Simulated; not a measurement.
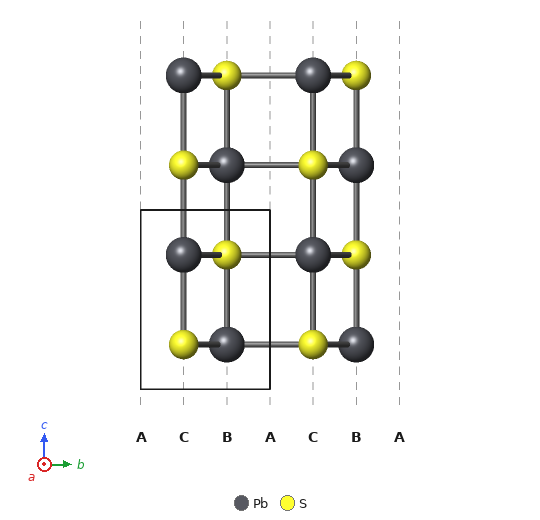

The picture looks along a close-packed row of the hexagonal mesh; c points upwards. The dashed lines mark the three columns A (0, 0), B (1/3, 2/3) and C (2/3, 1/3). The sequence starts with the first layer at or above the cell's origin.

PbS: the input geometry of an electronic-structure calculation (not necessarily at equilibrium); the starting structure was generated, so it need not be a known form of this composition.

Read off the stacking sequence over one period.

Answer. Pb(B)+S(C) – S(B)+Pb(C) (two layers in 6.00 Å).

The HSE06 single point behind this (4 atoms in its input) took 30 s (wall time) on 4 threads (processor not recorded). The program was a development build.
